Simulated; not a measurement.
**Two runs on Si₅C**

System: Si₅C (P-62m, 6 atoms in the cell).
Method of run A: DFT PBE, scalar-relativistic, plane waves, PAW, spin-polarised.

The structure was made by a generator, so it may or may not be a known phase. Text and figures count atoms from 1; the logs count them from 0 in places.

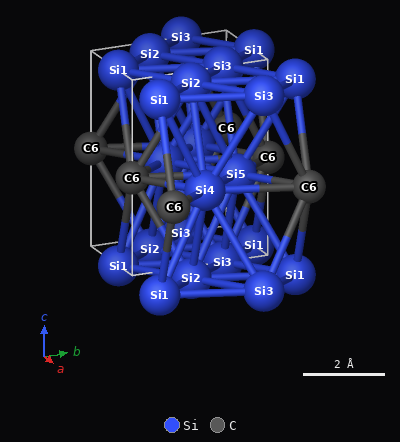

The structure as given in the input (ball-and-stick view of the cell of the calculation, repeated 2 × 1 × 1, seen slightly off an axis; atoms are numbered from 1 in the order of the input). An atom can appear more than once, as a periodic image.

### Input, run A
```yaml
crystal:
  lattice:
    - [4.5735619, 0.0, 0.0]
    - [-2.28678095, 3.96082079, 0.0]
    - [0.0, 0.0, 4.90168288]
  atoms:
    - { symbol: Si, position: [0.66666667, 0.0, 0.0] }
    - { symbol: Si, position: [0.33333333, 0.33333333, 0.0] }
    - { symbol: Si, position: [0.0, 0.66666667, 0.0] }
    - { symbol: Si, position: [0.66666667, 0.33333333, 0.5] }
    - { symbol: Si, position: [0.33333333, 0.66666667, 0.5] }
    - { symbol: C, position: [0.0, 0.0, 0.5], spin: 1.0 }
basis:
  ecutwfc: 420
kpoints:
  mp_grid: { grid: [6, 6, 4] }
hamiltonian:
  xc: pbe
scf:
  occupations: { method: gaussian, width: 0.1 }
  lower_state_search: "off"
output:
  forces: true
  stress: true
  eigenvalues: true
  populations: true
magnetization:
  spin_polarized: true
```

Launched with:
```bash
dft run input.yaml --threads 1 --pin off --max-ram 2560MiB --backend cpu --events-out ev --progress --plain --runs-dir out
```

Hardware: 1 thread of Intel Xeon @ 2.50GHz (Skylake/Cascade Lake), 189 GiB of memory available, shared host.

### Output, shortened to warnings, some set-up lines, iterations and results (run A)
```
WARN: the starting moments were not kept: the SCF closed with an absolute magnetisation of 4.9e-6 μB, where they sum to 1 μB in size (1 site). That is at most 0.1 of that sum. Measured as dr2_m measures the in/out step, that magnetisation stands 1.3e-12 eV from none, at or under the dr2_threshold of 1.0e-7 eV: it is no larger than a step whose dr2_m would equal this threshold. The system may hold …
Basis set: ecut = 420 eV, 1739 PW (Γ), exchange–correlation on 64×64×72 points (8 copies of the dense FFT grid, shifted against one another)
Symmetry: 12 space group operations
k-points: 21 of 144 (time reversal used)
Initial density: superposition of atomic densities (chi_scale 0.1, normalization cell, long waves kept (reshape's long-wave potential 0.05 eV rms))
[...]
SCF iter   1: F=—  HF=-3422.989895 eV  |F-HF|=—  |Δ(HF+E_count)|=         —  Δρ=1.79e-2 (↑1.79e-2 ↓1.30e-2)  dr2=7.47e-1  dr2_m=8.15e-2  M=0.448 μB ∫|m|=0.519 μB  β_m=0.30  …
SCF iter   2: F=—  HF=-3422.951849 eV  |F-HF|=—  |Δ(HF+E_count)|=   3.80e-2  Δρ=1.28e-2 (↑1.28e-2 ↓1.11e-2)  dr2=3.54e-1  dr2_m=5.38e-2  M=0.393 μB ∫|m|=0.463 μB  β_m=0.30  …
SCF iter   3: F=—  HF=-3422.902303 eV  |F-HF|=—  |Δ(HF+E_count)|=   4.95e-2  Δρ=8.02e-3 (↑6.50e-3 ↓8.02e-3)  dr2=3.63e-2  dr2_m=3.55e-2  M=0.350 μB ∫|m|=0.411 μB  β_m=0.30  …
SCF iter   4: F=—  HF=-3422.913058 eV  |F-HF|=—  |Δ(HF+E_count)|=   1.08e-2  Δρ=5.97e-3 (↑5.97e-3 ↓5.66e-3)  dr2=3.24e-3  dr2_m=2.71e-2  M=0.300 μB ∫|m|=0.356 μB  β_m=0.30  …
SCF iter   5: F=—  HF=-3422.926050 eV  |F-HF|=—  |Δ(HF+E_count)|=   1.30e-2  Δρ=5.09e-3 (↑5.09e-3 ↓4.92e-3)  dr2=1.35e-3  dr2_m=2.02e-2  M=0.261 μB ∫|m|=0.313 μB  β_m=0.30  …
[... 8 lines ...]
SCF iter  14: F=—  HF=-3422.965229 eV  |F-HF|=—  |Δ(HF+E_count)|=   8.91e-6  Δρ=3.12e-5 (↑3.12e-5 ↓1.71e-5)  dr2=3.21e-7  dr2_m=4.30e-7  M=0.001 μB ∫|m|=0.002 μB  β_m=0.84  …
SCF iter  15: F=-3422.965230 eV  HF=-3422.965230 eV  |F-HF|=5.17e-8  |Δ(HF+E_count)|=   1.08e-6  Δρ=1.03e-5 (↑1.03e-5 ↓4.60e-6)  dr2=2.47e-8  dr2_m=4.11e-8  M=0.000 μB …
SCF iter  16: F=-3422.965230 eV  HF=-3422.965230 eV  |F-HF|=7.84e-10  |Δ(HF+E_count)|=   1.14e-7  Δρ=6.42e-7 (↑6.28e-7 ↓6.42e-7)  dr2=6.64e-11  dr2_m=2.95e-10  M=-0.000 μB …
SCF iter  17: F=-3422.965230 eV  HF=-3422.965230 eV  |F-HF|=7.28e-12  |Δ(HF+E_count)|=   1.10e-9  Δρ=6.83e-8 (↑6.83e-8 ↓6.54e-8)  dr2=1.46e-12  dr2_m=3.34e-12  M=-0.000 μB …
SCF 1 converged in 17 iterations: F = -3422.965230 eV  dr2 = 1.46e-12
SCF converged after 17 iterations
Magnetization: -0.0000 μB (12.0000 up, 12.0000 down)
Absolute magnetization: 0.0000 μB (∫|ρ↑−ρ↓|, with the PAW one-centre terms)
Spin contamination: 0.0000 ħ² per cell (⟨S²⟩ above its minimum at these occupations)
Per-site moments (μB) at R_I (Å): [(-4.5544137156618187e-7, 1.0892257065200786), (-4.5544137155083416e-7, 1.0892257065200788), (-4.554413715245119e-7, 1.0892257065200786), (-3.1741486421101904e-7, 1.0892257174123359), (-3.1741486416445324e-7, 1.0892257174123356), (-8.245872392005953e-7, …
Free energy (F): -3422.965230 eV
Harris-Foulkes:  -3422.965230 eV  (|F-HF|=7.28e-12)
Internal energy: -3422.946164 eV  (E = F + TS)
E sigma→0 (E₀):  -3422.955697 eV
Entropy (-TS):   -0.019067 eV (-3.178 meV/atom)
Fermi energy:    9.047613 eV
--- Per-component energies (eV) ---
  E_band       = 86.451207
  E_kinetic    = 271.875845
  E_local      = -81.521321  (includes V_loc(G=0)·N_el)
  E_nonlocal   = 153.798554
  E_hartree    = 22.464756
  E_xc         = -321.284827
  E_vxc        = -289.546559  (∫ρ·V_xc dr)
  E_paw        = -2657.311960  (= ΣΔE_a)
  E_vpaw       = -13.084855  (= ΣTr[D̂ρ^β])
  E_aug_tail   = 0.000036  (compensation charges beyond the density's cutoff)
  E_ewald      = -810.967247
  E_smearing   = -0.019067  (= −TS)
  E_closure    = 0.000000  (closes the sum)
  Σ components = -3422.965230   (vs F -3422.965230, Δ=0.00e0)
--- Forces (eV/Å), atoms counted from 1 ---
  atom   1  Si     0.10066124     0.00000000     0.00000000
  atom   2  Si    -0.05033062    -0.08717519     0.00000000
  atom   3  Si    -0.05033062     0.08717519     0.00000000
  atom   4  Si    -0.00000000     0.00000000     0.00000000
  atom   5  Si     0.00000000    -0.00000000     0.00000000
  atom   6  C     -0.00000000     0.00000000     0.00000000
  max |Σ_I F_I| component: 1.41e-16 eV/Å
--- Stress (GPa, compression-positive) ---
       -9.595977      -0.000000       0.000000
        0.000000      -9.595977       0.000000
        0.000000       0.000000     -10.076370
  P = ⅓ Tr σ = -9.7561 GPa (-97.561 kbar)
--- Löwdin populations: 6 sites ---
  site symbol       q [e]    m [muB]
     0     Si      3.8114    -0.0000
     1     Si      3.8114    -0.0000
     2     Si      3.8114    -0.0000
     3     Si      3.7837    -0.0000
     4     Si      3.7837    -0.0000
     5      C      4.5391    -0.0000
  spilling = 0.019143 (of n_electrons = 24.000000)
```

For run B the input was changed thus:
```diff
-    - { symbol: C, position: [0.0, 0.0, 0.5], spin: 1.0 }
+    - { symbol: C, position: [0.0, 0.0, 0.5] }
-  populations: true
-magnetization:
-  spin_polarized: true
```

Predict how the results change.

The energy is the same within 0.01 meV per atom. The SCF takes 6 iterations against 17. On the same kind of shared host run B took about 0.23 times as long. The two runs start from different initial densities, which also moves the count.

### Output, shortened to warnings, some set-up lines, iterations and results (run B)
```
Basis set: ecut = 420 eV, 1739 PW (Γ), exchange–correlation on 64×64×72 points (8 copies of the dense FFT grid, shifted against one another)
Symmetry: 12 space group operations
k-points: 21 of 144 (time reversal used)
Initial density: superposition of atomic densities (neutral atoms: chi_scale 0, normalization atom), corrected by the library's trained network
[...]
SCF iter   1: F=—  HF=-3422.963870 eV  |F-HF|=—  |Δ(HF+E_count)|=         —  Δρ=3.25e-3  dr2=4.22e-3  ethr=1.77e-3  ⟨swp⟩=6.4  Hψ=2189  notcnv=0
SCF iter   2: F=—  HF=-3422.964878 eV  |F-HF|=—  |Δ(HF+E_count)|=   1.01e-3  Δρ=1.90e-3  dr2=1.60e-3  ethr=1.76e-5  ⟨swp⟩=1.8  Hψ=625  notcnv=0
SCF iter   3: F=—  HF=-3422.965212 eV  |F-HF|=—  |Δ(HF+E_count)|=   3.34e-4  Δρ=1.89e-4  dr2=4.41e-5  ethr=6.66e-6  ⟨swp⟩=2.1  Hψ=594  notcnv=0
SCF iter   4: F=—  HF=-3422.965230 eV  |F-HF|=—  |Δ(HF+E_count)|=   1.84e-5  Δρ=9.40e-5  dr2=9.88e-6  ethr=1.84e-7  ⟨swp⟩=1.0  Hψ=350  notcnv=0
SCF iter   5: F=-3422.965230 eV  HF=-3422.965230 eV  |F-HF|=2.18e-8  |Δ(HF+E_count)|=   2.81e-7  Δρ=7.80e-6  dr2=6.02e-8  ethr=4.12e-8  ⟨swp⟩=2.0  Hψ=501  notcnv=0
SCF iter   6: F=-3422.965230 eV  HF=-3422.965230 eV  |F-HF|=7.10e-10  |Δ(HF+E_count)|=   4.05e-9  Δρ=1.18e-6  dr2=1.73e-9  ethr=2.51e-10  ⟨swp⟩=5.0  Hψ=1682  notcnv=0
SCF 1 converged in 6 iterations: F = -3422.965230 eV  dr2 = 1.73e-9
SCF converged after 6 iterations
Free energy (F): -3422.965230 eV
Harris-Foulkes:  -3422.965230 eV  (|F-HF|=7.10e-10)
Internal energy: -3422.946164 eV  (E = F + TS)
E sigma→0 (E₀):  -3422.955697 eV
Entropy (-TS):   -0.019066 eV (-3.178 meV/atom)
Fermi energy:    9.047611 eV
--- Per-component energies (eV) ---
  E_band       = 86.451169
  E_kinetic    = 271.875976
  E_local      = -81.521621  (includes V_loc(G=0)·N_el)
  E_nonlocal   = 153.798582
  E_hartree    = 22.464931
  E_xc         = -321.284846
  E_vxc        = -289.546584  (∫ρ·V_xc dr)
  E_paw        = -2657.311974  (= ΣΔE_a)
  E_vpaw       = -13.084865  (= ΣTr[D̂ρ^β])
  E_aug_tail   = 0.000036  (compensation charges beyond the density's cutoff)
  E_ewald      = -810.967247
  E_smearing   = -0.019066  (= −TS)
  E_closure    = 0.000000  (closes the sum)
  Σ components = -3422.965230   (vs F -3422.965230, Δ=0.00e0)
--- Forces (eV/Å), atoms counted from 1 ---
  atom   1  Si     0.10066228     0.00000000     0.00000000
  atom   2  Si    -0.05033114    -0.08717610     0.00000000
  atom   3  Si    -0.05033114     0.08717610     0.00000000
  atom   4  Si     0.00000000     0.00000000     0.00000000
  atom   5  Si     0.00000000    -0.00000000     0.00000000
  atom   6  C     -0.00000000     0.00000000     0.00000000
  max |Σ_I F_I| component: 1.85e-17 eV/Å
--- Stress (GPa, compression-positive) ---
       -9.595963       0.000000       0.000000
        0.000000      -9.595963       0.000000
        0.000000       0.000000     -10.076382
  P = ⅓ Tr σ = -9.7561 GPa (-97.561 kbar)
```

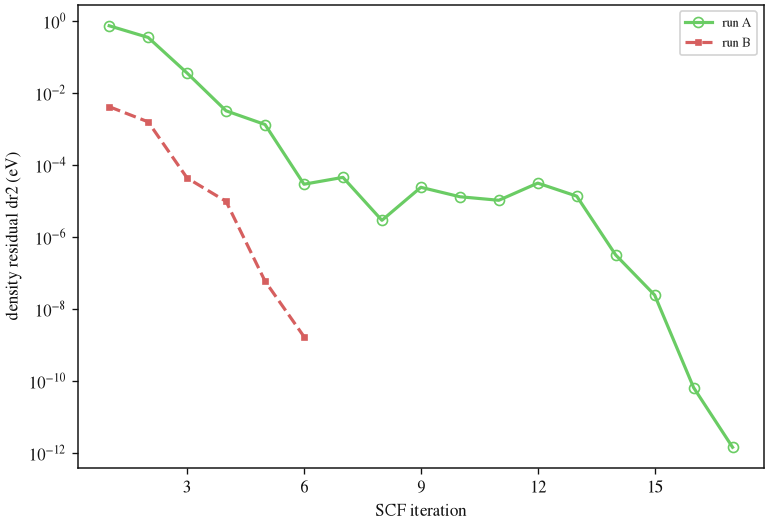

Convergence of the two runs: density residual dr2 against the SCF iteration. Run A takes 17 iterations in all, and run B takes 6.

### The two runs side by side

| quantity | run A | run B |
| --- | --- | --- |
| outcome | converged | converged |
| free energy per atom (eV) | −570.4942 | −570.4942 |
| energy per atom, smearing taken to zero (eV) | −570.4926 | −570.4926 |
| gap on the mesh (eV) | 0.00 | 0.00 |
| net moment of the cell (μB) | 0.00 | – |
| absolute moment of the cell (μB) | 0.00 | – |
| pressure (GPa) | −9.76 | −9.76 |
| largest force (eV/Å) | 0.101 | 0.101 |
| SCF iterations | 17 | 6 |
| irreducible k-points | 21 | 21 |
| plane waves at Γ | 1739 | 1739 |
| wall time (shared host) | 25 s | 5.7 s |

For both runs: The cell is under a tension of 9.8 GPa at this level, so it is not at its volume of zero pressure. For run A: Warnings: starting moments were lost or changed.
